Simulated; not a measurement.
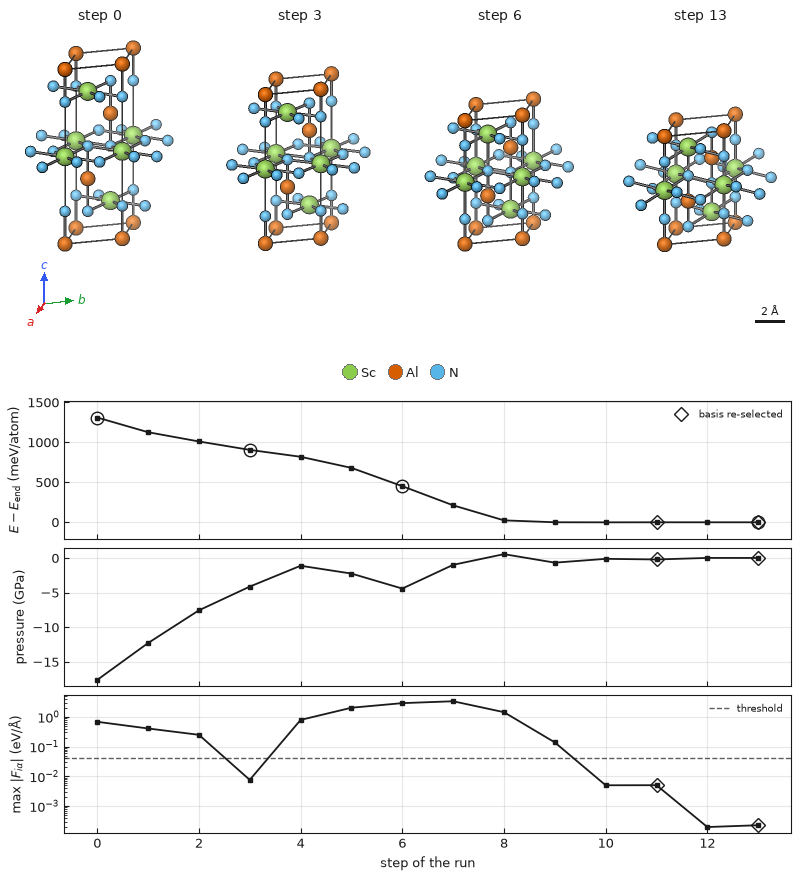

Frames of a relaxation of crystalline ScAlN$_{2}$ (a generated structure, set up in R-3m) (coarse preliminary run), marked on the history of the run. A ball-and-stick model of the conventional cell (3 times the calculation's cell), seen slightly off an axis. Lengths and directions refer to the drawn axes.

These are results of DFT PBE, scalar-relativistic, plane waves, PAW, not measurements.

The input:
```yaml
crystal:
  lattice:
    - [2.12256677, 1.22546449, 4.21851477]
    - [-2.12256677, 1.22546449, 4.21851477]
    - [0.0, -2.45092899, 4.21851477]
  atoms:
    - { symbol: Sc, position: [0.5, 0.5, 0.5] }
    - { symbol: Al, position: [0.0, 0.0, 0.0] }
    - { symbol: "N", position: [0.18684529, 0.18684529, 0.18684529] }
    - { symbol: "N", position: [0.81315471, 0.81315471, 0.81315471] }
basis:
  ecutwfc: 420
kpoints:
  mp_grid: { grid: [6, 6, 6] }
hamiltonian:
  xc: pbe
scf:
  occupations: { method: gaussian, width: 0.1 }
  lower_state_search: "off"
output:
  forces: true
  stress: true
  eigenvalues: true
relax:
  adjacent_minimum: "off"
  f_tol: 0.04
  max_steps: 70
  cell: { stress_tol: 0.4 }
```

Run as
```bash
dft run input.yaml --threads 1 --pin off --max-ram 2560MiB --backend cpu --events-out ev --progress --plain --runs-dir out
```

Describe the path.

The largest moves relative to the cell, 0.38 Å, are those of N3 and N4. N3 goes along +c. Al and Sc stay in place. The drawn cell changes as follows: a = b 4.245 → 4.395 Å (+3.5 %), c 12.656 → 7.839 Å (−38.1 %); the volume changes by −33.6 %. Some distances before and after: Sc1–N3 3.963 → 2.079 Å, Al2–N3 2.365 → 1.841 Å, Sc1–Al2 3.234 → 2.854 Å, Sc1–N3 (another image) 2.464 → 2.593 Å. New bonds form, among them: Sc1–N3 (3.96 → 2.08 Å), Sc1–N4 (3.96 → 2.08 Å). Bond angles that change, for instance: Sc1–N4–Al2 84.1° → 78.1°, N3–Sc1–N3 118.9° → 115.9°, Sc1–N4–Sc1 118.9° → 115.9°. The space group stays R-3m (No. 166). After 11 accepted moves (13 points after the start) the energy has fallen by 1312 meV per atom. The largest force component goes from 0.69 to 0.00023 eV/Å. The pressure goes from −17.59 to 0.03 GPa. The SCF was repeated twice at an unchanged geometry on a basis and grid sized afresh for the cell, which shifted the energy by 0.6 meV per atom at most. The run took 70 s on 1 thread of Intel(R) Xeon(R) Processor @ 2.50GHz (Skylake/Cascade Lake) (shared host), peak memory 0.41 GiB. From step 0 to 3: N atoms move most (0.04 Å), volume −20.0 %, energy −405 meV per atom. From step 3 to 6: N atoms move most (0.16 Å), volume −11.0 %, energy −454 meV per atom. From step 6 to 13: N atoms move most (0.26 Å), volume −6.8 %, energy −452 meV per atom.

| step | E − E(0), meV/atom | largest force component, eV/Å | pressure, GPa | volume, Å³/atom | note |
| --- | --- | --- | --- | --- | --- |
| 0 | 0.00 | 0.6855 | -17.59 | 16.459 |  |
| 1 | -183.83 | 0.4086 | -12.26 | 14.764 |  |
| 2 | -299.77 | 0.2500 | -7.54 | 13.762 |  |
| 3 | -405.09 | 0.0076 | -4.11 | 13.171 |  |
| 4 | -491.51 | 0.7924 | -1.10 | 12.698 |  |
| 5 | -630.53 | 2.0366 | -2.23 | 12.248 |  |
| 6 | -859.43 | 2.9061 | -4.39 | 11.723 |  |
| 7 | -1099.25 | 3.3611 | -0.97 | 11.143 |  |
| 8 | -1287.55 | 1.4432 | 0.58 | 10.792 |  |
| 9 | -1311.34 | 0.1388 | -0.65 | 11.039 |  |
| 10 | -1312.27 | 0.0050 | -0.10 | 10.937 |  |
| 11 | -1311.69 | 0.0051 | -0.19 | 10.937 | same geometry, new basis |
| 12 | -1311.72 | 0.0002 | 0.03 | 10.928 |  |
| 13 | -1311.71 | 0.0002 | 0.03 | 10.928 | same geometry, new basis |
